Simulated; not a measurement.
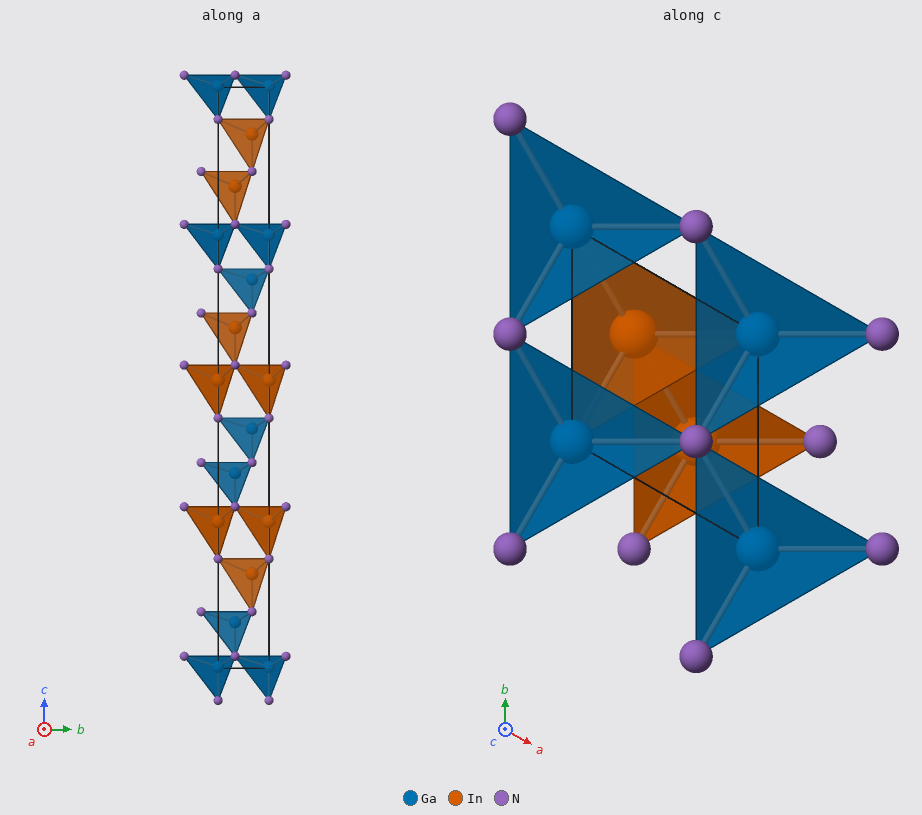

The figure gives a polyhedral picture of the atoms, viewed along the a axis and along the c axis. The edges of the conventional unit cell are marked. Some atoms of the next cells are drawn as well.

InGaN₂, space group R3m (No. 160), a = 3.35 Å, b = 3.35 Å, c = 33.17 Å, α = 90.00°, β = 90.00°, γ = 120.00°.

All computed values are from the program, DFT, PBE, plane waves, PAW. Settings: a 420 eV plane-wave basis, k-points about 0.27 Å⁻¹ apart, Fermi-Dirac smearing of 0.02 eV, no spin polarisation.

Predict the gap.

A semiconductor at this level, with a gap of 0.15 eV, direct.

Give the pressure and its sign.

The computed pressure is 4.8 GPa (compressed: it would expand).

Its origin is a structure type filled with these elements by a generator (whether the compound takes this form wasn't checked). Earlier steps of the study, as a rule a relaxation of our own, may have changed the cell and positions, so they can lie some per cent off the listed ones. A calculation with the program used it as input.

At this level of theory the run's own cell isn't at rest (compressed, at 5 GPa), so its distances can differ from those at equilibrium, the more so the softer the solid.

The PBE band structure behind this (8 atoms in its input) took 11 s of wall time on 4 threads of Arm Neoverse V2, with a peak memory of 0.54 GiB. Command: `dft run input.yaml --threads 4 --pin off --max-ram 6451MiB --backend cpu --events-out ev --progress --plain --runs-dir out`. The host was shared, so the time is rough. The program was a development build.
